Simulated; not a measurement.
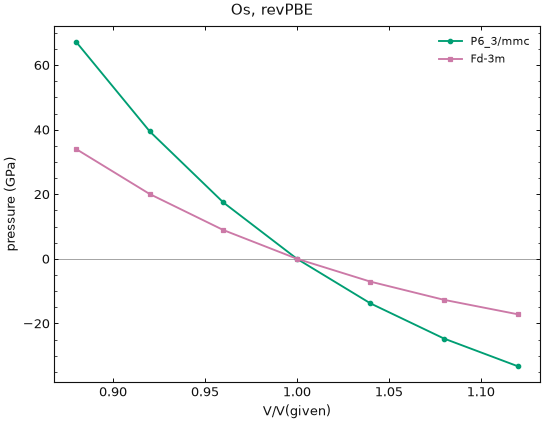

The plot gives the computed pressure against V/V(given), with one curve for each structure, for Os.

Calculation: plane-wave DFT, scalar-relativistic PAW made under PBE with cores redone for the functional, no dispersion; the given relaxed cell is scaled uniformly, energy at zero smearing counts from the unscaled cell, pressure at the given Fermi-Dirac smearing is positive in compression. Level: revPBE, no spin polarisation.

```csv
setting,value
wave cutoff,420 eV
smearing width,0.1 eV
```

Settings that differ: P6_3/mmc: k mesh 21×21×12; Fd-3m: k mesh 11×11×11; V(given) differs: P6_3/mmc 14.39 Å³/atom, Fd-3m 21.64 Å³/atom.

Give the values behind the plot as a table.

P6_3/mmc:
```
V/V(given)  pressure (GPa)
      0.88              67
      0.92              39
      0.96              17
      1.00               0
      1.04             -14
      1.08             -25
      1.12             -33
```

Fd-3m:
```
V/V(given)  pressure (GPa)
      0.88           33.99
      0.92           20.06
      0.96            8.92
      1.00            0.03
      1.04           -7.06
      1.08          -12.69
      1.12          -17.15
```

Cost: 14 timed runs behind this (revPBE equation of state; inputs of 2 atoms) needed 1 to 1.8 s of wall time each (median 1.2 s), on 2 to 4 threads (processor not recorded). The program was a development build.
